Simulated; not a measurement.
GW calculation, with input and output: C

System: C (Fd-3m, 2 atoms in the cell).
Method: G0W0 on PBE, plane waves, PAW, no spin polarisation.

The structure was built on a prototype by a generator. The geometry comes from this level: r2SCAN. It belongs to a series of runs on one base structure; here: bands and screening cutoff. Figures and captions count atoms from 1; the log counts them from 0 in places.

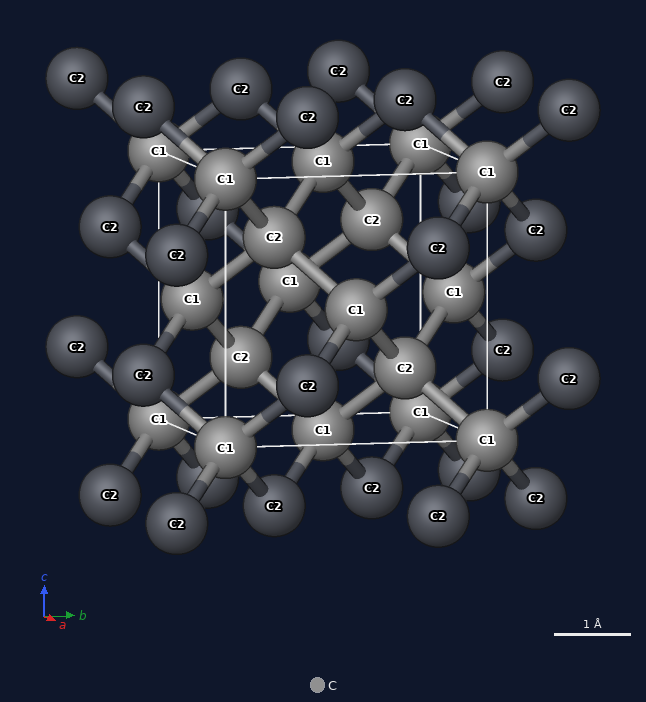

The structure (ball-and-stick view of the cell 4 times as large as that of the calculation, set on its symmetry axes, seen slightly off an axis; neighbours outside the cell are drawn fainter; atoms are numbered from 1 in the order of the input).

### Input file
```yaml
crystal:
  lattice:
    - [0.0, 1.7801241426, 1.7801241426]
    - [1.7801241426, 0.0, 1.7801241426]
    - [1.7801241426, 1.7801241426, 0.0]
  atoms:
    - { symbol: C, position: [0.0, 0.0, 0.0] }
    - { symbol: C, position: [0.25, 0.25, 0.25] }
kpoints:
  mp_grid: { grid: [6, 6, 6] }
hamiltonian:
  xc: pbe
scf:
  occupations: { method: fixed }
gw:
  n_empty_bands: 83
  ecut_chi: 220
  qp_bands: [v2, c2]
  qp_kpoints: band_edges
  screening: { model: contour_deformation }
```

Command:
```bash
dft run input.yaml --threads 4 --pin off --max-ram 7372MiB --backend cpu --events-out ev --progress --plain --runs-dir out
```

### Output
```
Engine: dft, x86_64-unknown-linux-gnu
Pseudopotentials: kind: paw
Pseudopotential: C, paw, valence charge 4, recommended cutoff 420 eV (normal), C.paw
Functional definition: PBE
  parameter kappa = 0.804
  parameter beta = 0.06672455060314922
  exchange = pbe_x(kappa = kappa, mu = beta*pi^2/3)
  correlation = pbe_c(beta = beta)
Crystal: 2 atoms, lattice volume = 11.282 Å³
Basis set: ecut = 420 eV, 229 PW (Γ)
Bands: 8, of which v1, the nominal top of the filled ones, is band 4 counted from 1 (3 counted from 0)
Symmetry: 48 space group operations
Space group: Fd-3m (ITA 227), of the structure as read, at distance tolerance 2.2e-5 Å
k-points: 16 of 216
Non-local potential: C, projectors of the file, l = 0: 2, l = 1: 2, l = 2: 1
PAW form: soft (Blöchl's): semilocal exchange-correlation on the pseudo side does not see the compensation charge
PAW one-centre angular grid: C, 110 points (default); XC on 64 Gauss nodes
Initial density: superposition of atomic densities (neutral atoms: chi_scale 0, normalization atom), corrected by the library's trained network
Initial wavefunctions: pseudopotential atomic-orbital guess
Functional: x = pbe(κ = 0.804, μ = 0.2195149727645171), c = pbe(β = 0.06672455060314922)
SCF iter   1: F=—  HF=-501.604690 eV  |F-HF|=—  |Δ(HF+E_count)|=         —  Δρ=1.81e-3  dr2=1.12e-4  ethr=1.77e-3  ⟨swp⟩=3.9  Hψ=760  notcnv=0  defer=22
preconditioner: auto → none  [insulator: Δε(μ)=4.180 eV  Ē_g=19.715 eV  n_scr=0 (ndim 8)  ℏωp=31.3 eV  f_vac=0.000  ε∞_Penn≈3.5]
SCF iter   2: F=—  HF=-501.604754 eV  |F-HF|=—  |Δ(HF+E_count)|=   6.39e-5  Δρ=8.89e-4  dr2=2.35e-5  ethr=1.40e-6  ⟨swp⟩=2.2  Hψ=317  notcnv=0  defer=30
SCF iter   3: F=—  HF=-501.604807 eV  |F-HF|=—  |Δ(HF+E_count)|=   5.25e-5  Δρ=9.59e-5  dr2=6.17e-7  ethr=2.93e-7  ⟨swp⟩=2.2  Hψ=206  notcnv=0  defer=26
iter 4 did not close the SCF: its close was put off for the readings that it lacked (scf_convergence_deferred on its scf_iter line)
SCF iter   4: F=-501.604807 eV  HF=-501.604807 eV  |F-HF|=5.82e-9  |Δ(HF+E_count)|=   5.79e-8  Δρ=2.74e-5  dr2=4.83e-8  ethr=7.71e-9  ⟨swp⟩=2.0  Hψ=191  notcnv=0  defer=24
iter 5 did not close the SCF: its close was put off for the readings that it lacked (scf_convergence_deferred on its scf_iter line)
SCF iter   5: F=-501.604807 eV  HF=-501.604807 eV  |F-HF|=8.79e-10  |Δ(HF+E_count)|=   1.09e-9  Δρ=7.28e-6  dr2=3.64e-9  ethr=6.04e-10  ⟨swp⟩=2.1  Hψ=189  notcnv=0  defer=25
SCF iter   6: F=-501.604807 eV  HF=-501.604807 eV  |F-HF|=2.81e-11  |Δ(HF+E_count)|=  3.91e-10  Δρ=1.05e-6  dr2=8.06e-11  ethr=4.55e-11  ⟨swp⟩=3.1  Hψ=608  notcnv=0
SCF 1 converged in 6 iterations: F = -501.604807 eV  dr2 = 8.06e-11
  greatest PAW one-centre occupation: 0.644 electrons in one spin orbital (limit 2), on the C atom at site 1 (counted from 0), in its partial waves of l = 0
```

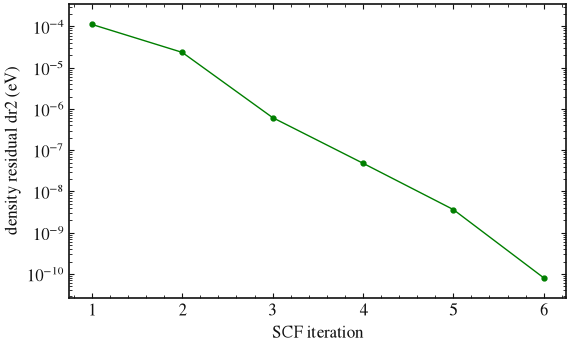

Convergence of the self-consistent field: density residual dr2 against the SCF iteration. The residual falls at every step.

```
NSCF: frozen V_eff on 16 k-points
G₀W₀ screening: q 1/16
G₀W₀ screening: q 2/16 (q-point 6)
G₀W₀ screening: q 3/16 (q-point 7)
G₀W₀ screening: q 4/16 (q-point 8)
G₀W₀ screening: q 5/16 (q-point 11)
G₀W₀ screening: q 6/16 (q-point 14)
G₀W₀ screening: q 7/16 (q-point 15)
G₀W₀ screening: q 8/16 (q-point 9)
G₀W₀ screening: q 9/16 (q-point 12)
G₀W₀ screening: q 10/16 (q-point 16)
G₀W₀ screening: q 11/16 (q-point 2)
G₀W₀ screening: q 12/16 (q-point 3)
G₀W₀ screening: q 13/16 (q-point 5)
G₀W₀ screening: q 14/16 (q-point 10)
G₀W₀ screening: q 15/16 (q-point 4)
G₀W₀ screening: q 16/16 (q-point 13)
G₀W₀ self-energy: k 1/8
G₀W₀ self-energy: k 2/8
G₀W₀ self-energy: k 3/8
G₀W₀ self-energy: k 4/8
G₀W₀ self-energy: k 5/8
G₀W₀ self-energy: k 6/8
G₀W₀ self-energy: k 7/8
G₀W₀ self-energy: k 8/8
NSCF: frozen V_eff on 1 k-points
NSCF: frozen V_eff on 1 k-points
SCF converged after 6 iterations
Free energy (F): -501.604807 eV
Harris-Foulkes:  -501.604807 eV  (|F-HF|=2.81e-11)
Internal energy: -501.604807 eV  (E = F + TS)
E sigma→0 (E₀):  -501.604807 eV
Fermi energy:    13.418476 eV
--- Per-component energies (eV) ---
  E_band       = 35.258119
  E_kinetic    = 184.977434
  E_local      = -122.058401  (includes V_loc(G=0)·N_el)
  E_nonlocal   = 53.369573
  E_hartree    = 26.715102
  E_xc         = -97.527165
  E_vxc        = -121.082879  (∫ρ·V_xc dr)
  E_paw        = -198.485534  (= ΣΔE_a)
  E_vpaw       = -13.377753  (= ΣTr[D̂ρ^β])
  E_aug_tail   = 0.000017  (compensation charges beyond the density's cutoff)
  E_ewald      = -348.595832
  E_smearing   = -0.000000  (= −TS)
  E_closure    = -0.000000  (closes the sum)
  Σ components = -501.604807   (vs F -501.604807, Δ=0.00e0)
--- Band table (eV; the first three rows and the last of 16) ---
  k-point 0: bands = ["-8.1353", "13.4185", "13.4185", "13.4185", "19.0268", "19.0268", "19.0268", "26.8214"]
  k-point 1: bands = ["-7.3658", "9.6448", "12.3880", "12.3880", "20.3766", "20.3766", "20.8460", "27.4523"]
  k-point 2: bands = ["-5.1078", "4.0080", "11.0811", "11.0811", "21.7258", "21.7258", "22.0393", "28.7117"]
  k-point 15: bands = ["1.1608", "1.1608", "5.5600", "5.5600", "21.6657", "21.6657", "27.9877", "27.9877"]
--- G₀W₀: contour deformation, 6 samples at zero and on the imaginary axis and 1 off it, 216 q-points, 83 empty bands' worth ---
  eigenvalues of the whole cell's RPA ε∞ on this k-mesh (on a slab, of 1 + 4πα/V) = 5.8342, 5.8342, 5.8342; static W/v taken at q = 0 is 0.171402
  bands read: the sum over 87 bands ends inside a degenerate multiplet in 4 slots, whose members it reads at an even weight; the widest, k=2: bands 87 to 88 (counted from 1) at 1/2 each
  gw.qp_kpoints: band_edges: 8 of 16 stored k-points solved, in 1 pass; an edge of the gap read off the rows below is read off those points alone
    valence top: of the k-points left out ik 8 came nearest to being solved in a further pass, in band 4 (counted from 1, as in the quasiparticle table): it holds the edge there only if its correction is more favourable than any solved in that band by at least 1.387 eV; those differ by 0.422 eV
    conduction bottom: of the k-points left out ik 10 came nearest to being solved in a further pass, in band 5 (counted from 1, as in the quasiparticle table): it holds the edge there only if its correction is more favourable than any solved in that band by at least 1.026 eV; those differ by 0.565 eV
    ik  band        ε_KS         Σx   Σc(E_QP)       V_xc       Z   E_QP_lin       E_QP  E_QP is
     0     3     13.4185   -20.2065     1.5893   -17.7887  0.8268    12.5875    12.5900  root
     0     4     13.4185   -20.2065     1.5893   -17.7887  0.8268    12.5875    12.5900  root
     0     5     19.0268   -10.2120    -5.2517   -16.4015  0.8274    19.9685    19.9647  root
     0     6     19.0268   -10.2120    -5.2517   -16.4015  0.8274    19.9685    19.9647  root
     1     3     12.3880   -20.2367     1.8567   -17.5094  0.8243    11.5144    11.5174  root
     1     4     12.3880   -20.2367     1.8567   -17.5094  0.8243    11.5144    11.5174  root
     1     5     20.3766   -10.0478    -5.6346   -16.6759  0.8226    21.3751    21.3700  root
     1     6     20.3766   -10.0478    -5.6346   -16.6759  0.8226    21.3751    21.3700  root
     2     3     11.0811   -20.6559     2.3424   -17.3443  0.8197    10.1076    10.1120  root
     2     4     11.0811   -20.6559     2.3424   -17.3443  0.8197    10.1076    10.1120  root
     2     5     21.7258    -9.2874    -6.0505   -16.3710  0.8198    22.7651    22.7589  root
     2     6     21.7258    -9.2874    -6.0505   -16.3710  0.8198    22.7651    22.7589  root
     3     3     10.5968   -20.8571     2.5334   -17.3143  0.8178     9.5824     9.5874  root
     3     4     10.5968   -20.8571     2.5334   -17.3143  0.8178     9.5824     9.5874  root
     3     5     21.9081    -8.9161    -6.0553   -15.9769  0.8220    22.9195    22.9136  root
     3     6     21.9081    -8.9161    -6.0553   -15.9769  0.8220    22.9195    22.9136  root
     4     3     10.8292   -20.2755     2.2732   -17.0487  0.8199     9.8713     9.8756  root
     4     4     11.1740   -21.3230     2.3986   -17.8790  0.8182    10.1233    10.1285  root
     4     5     18.3657   -10.0971    -5.1139   -15.9862  0.8314    19.1434    19.1409  root
     4     6     22.4780    -9.9260    -6.2155   -17.2261  0.8127    23.5699    23.5625  root
     9     3      8.0725   -21.0014     3.2273   -16.6327  0.8078     6.9225     6.9311  root
     9     4      8.0725   -21.0014     3.2273   -16.6327  0.8078     6.9225     6.9311  root
     9     5     17.5900    -9.7337    -4.9929   -15.2826  0.8372    18.1472    18.1460  root
     9     6     21.1807    -7.9028    -5.6945   -14.1414  0.8352    21.7263    21.7247  root
    12     3      7.0778   -21.2798     3.5659   -16.5152  0.8022     5.8690     5.8792  root
    12     4      7.0778   -21.2798     3.5659   -16.5152  0.8022     5.8690     5.8792  root
    12     5     18.1955    -8.9494    -5.1341   -14.5515  0.8404    18.6644    18.6635  root
    12     6     18.1955    -8.9494    -5.1341   -14.5515  0.8404    18.6644    18.6635  root
    15     3      5.5600   -20.9344     3.9070   -15.7771  0.7935     4.2964     4.3096  root
    15     4      5.5600   -20.9344     3.9070   -15.7771  0.7935     4.2964     4.3096  root
    15     5     21.6657    -8.6440    -5.8920   -15.2448  0.8266    22.3774    22.3745  root
    15     6     21.6657    -8.6440    -5.8920   -15.2448  0.8266    22.3774    22.3745  root
```

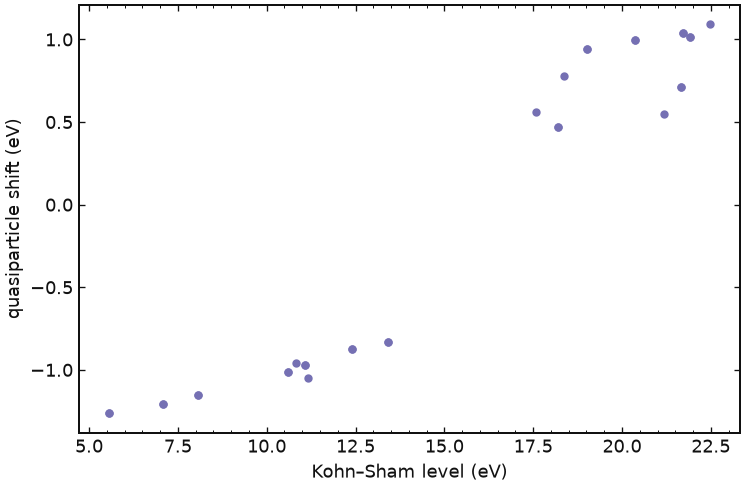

Quasiparticle corrections (linearised) against the Kohn–Sham levels, for the bands and k-points computed. On this mesh the gap goes from 4.17 to 5.56 eV.

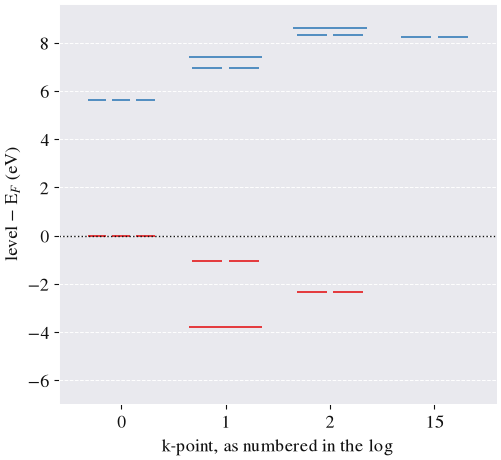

Kohn–Sham levels near the Fermi level (dotted) at the few k-points that the log prints; levels within 0.02 eV of each other stand side by side. Among these points the highest filled and lowest empty levels are 5.61 eV apart; the gap on the full mesh, 4.17 eV, has an edge at a point that isn't printed.

### Key numbers

| quantity | value |
| --- | --- |
| outcome | converged |
| space group (tolerance 0.01 Å) | Fd-3m (227) |
| electrons treated | 8 |
| free energy | −501.6048 eV |
| Fermi energy | 13.418 eV |
| gap on the k-point mesh | 4.17 eV |
| quasiparticle gap on the mesh | 5.56 eV |
| hardware | 4 threads of Intel Xeon @ 2.50GHz (Skylake/Cascade Lake), 64 GiB of memory available, shared host |
| wall time | 6.9 s (CPU time 22 s) |
| peak memory | 0.34 GiB |

The GW levels are not extrapolated in basis or mesh.
